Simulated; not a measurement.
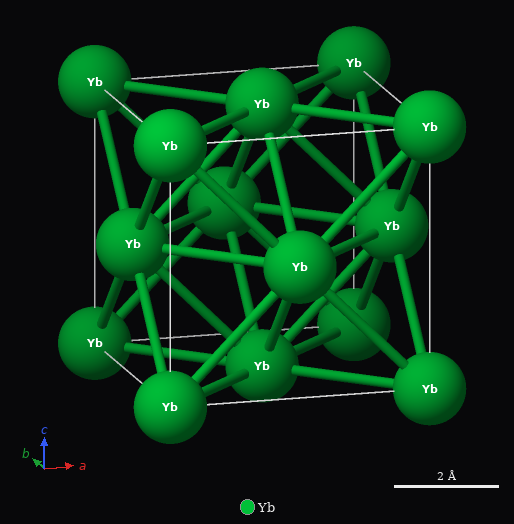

Drawn in the ball-and-stick manner and seen slightly off an axis. The lines enclose the conventional unit cell; boundary atoms appear with their images.

Q: Determine the atoms per cell.

A: 4 (ytterbium), counting shared atoms by their share.

Q: What lattice type does the structure have?

A: Face-centred cubic.

Q: What is the name of this structure type?

A: Face-centred cubic (Cu type).

Its origin is the standard structure of this element. The cell was then set to another volume. It was the input of a calculation with the program.

A run of the r2SCAN single point behind this needed 6.8 s of wall time on 2 threads (processor not recorded). The program was a development build.
